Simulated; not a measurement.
System: fluorite-type CdBr₂, space group Fm-3m, 3 atoms in the primitive cell, relaxed with r2SCAN; cubic a = 6.941 Å. Starting point: PBE, built-in PAW set, no spin polarisation, no spin-orbit coupling, 4×4×4 k mesh, 420 eV cutoff, fixed occupations. Many-body step: G0W0 with empty bands 619, screening cutoff 220 eV and frequency treatment contour deformation.

In PBE the smallest gap over these k points is 0.31 eV, with direct gaps of 1.22 eV at Γ, 1.88 eV at X and 2.50 eV at W.

**What does G0W0 give?**

Over the k points that were corrected, the smallest gap goes from 0.31 eV in PBE (X to Γ) to 1.33 eV in G0W0 (W to Γ), a change of +1.02 eV. Counted from the valence top, the lowest empty level moves by +1.02 eV at Γ, +1.01 eV at X and +1.09 eV at W; over the 5 points that were corrected the shifts run from +1.01 to +1.09 eV: a spread of 0.08 eV on a mean of 1.04 eV, so one scissor shift describes this level well. Only two empty levels a point were corrected, so a higher one could drop under them. The quasiparticle weight (renormalisation factor) lies between 0.70 and 0.77 for the top filled and first empty levels.

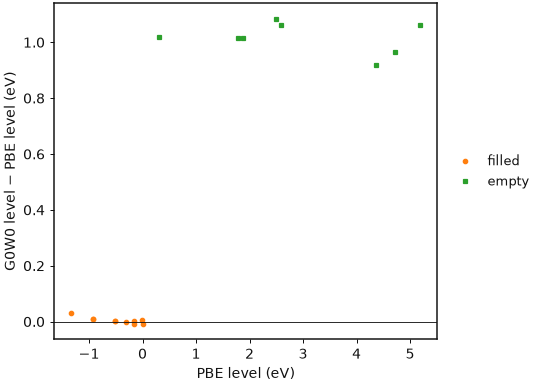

Change of each level from PBE to G0W0 against its PBE energy, both sets counted from their own valence top. Levels over 8 eV under the top or 5 eV above the conduction bottom aren't drawn.

| k point | PBE direct gap (eV) | G0W0 direct gap (eV) |
| --- | --- | --- |
| Γ | 1.22 | 2.23 |
| X | 1.88 | 2.90 |
| W | 2.50 | 3.58 |

The filled d shell of Cd makes GW gaps converge slowly, so they lie under their value at the basis limit. The GW screening of so narrow a gap isn't settled on this k mesh. Spin-orbit coupling is left out, which matters for Br. The k mesh is thin for GW. The cell was built by a generator and needn't be a form met in nature. Bands, cutoffs and mesh are finite, so these values aren't at the basis limit.

Cost: the run behind this (3 atoms in its input) took 8.4 min (wall time) on 2 threads of Arm Neoverse V2, with a peak memory of 1.4 GiB. The command was `dft run input.yaml --threads 2 --pin off --max-ram 2211MiB --backend cpu --events-out ev --progress --plain --runs-dir out`. The host was shared with other jobs. The program was a development build.
